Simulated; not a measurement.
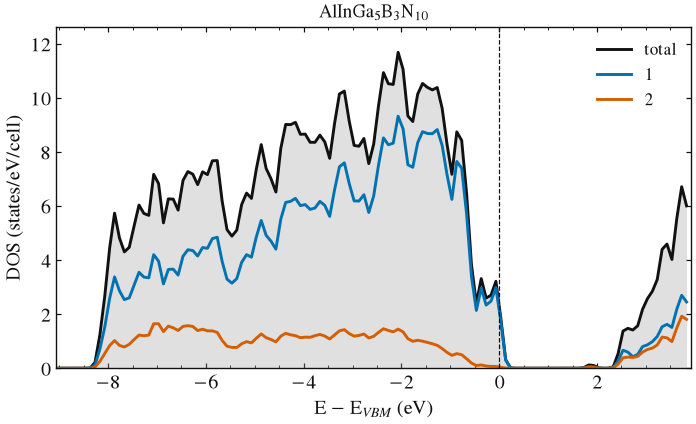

Density of states. Energies are counted from the top of the valence band. The partial curves are projected on Löwdin-orthogonalised atomic shells.

The material is AlInGa5B3N10, space group P1 (No. 1), 20 atoms in the cell.

DFT PBE, scalar-relativistic, plane waves, PAW, no spin polarisation, 5×5×3 k mesh, Gaussian smearing of 0.02 eV.

The numbered curves are projections. Which is which? The candidates: Ga, N.

Answer. 1 is N; 2 is Ga.

Is there a gap at the Fermi level, and how wide?

Answer. There is a gap; over the k points computed it is 1.86 eV.

The structure was built from a prototype or by substitution, so it need not be a known phase.

Timing: the PBE single point behind this (20 atoms in its input) needed 31 s of wall time on 4 threads of Arm Neoverse V2, with a peak memory of 0.91 GiB. The host was shared, so the time is rough. The program was a development build.
